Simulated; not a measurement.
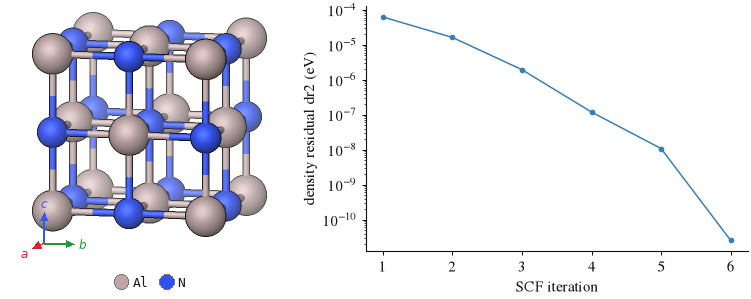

Beside the plot: the structure in its conventional cell.

The plot shows the SCF iterations of a calculation: density residual dr2. The starting density is a sum of atomic densities corrected by a trained network, so the first residual is already small.

AlN (2 atoms in the cell), run with an electronic-structure code.

```
crystal:
  lattice:
    - [0.0, 2.0352648426, 2.0352648426]
    - [2.0352648426, 0.0, 2.0352648426]
    - [2.0352648426, 2.0352648426, 0.0]
  atoms:
    - { symbol: Al, position: [0.0, 0.0, 0.0] }
    - { symbol: "N", position: [0.5, 0.5, 0.5] }
basis:
  ecutwfc: 420
kpoints:
  mp_grid: { grid: [10, 9, 11] }
hamiltonian:
  xc: pbe
scf:
  occupations: { method: gaussian, width: 0.02 }
  max_iter: 100
output:
  forces: true
  eigenvalues: true
  stress: true
```

Command:
```bash
dft run input.yaml --threads 1 --pin off --max-ram 2560MiB --backend cpu --events-out ev --progress --plain --runs-dir out
```

Was self-consistency reached?

The run converged; it took 6 iterations. The residual falls at every step. The program put off closing at iteration 5, as it still lacked some of its checks.

Is anything amiss with this input?

The input holds an odd setting (a mesh that breaks the symmetry). The SCF closed; whether the result suffers isn't judged here.

Timing: the run behind this (2 atoms in its input) took 3.2 s of wall time on one thread of Arm Neoverse V2, with a peak memory of 0.33 GiB. The host was shared, and the program was a development build.
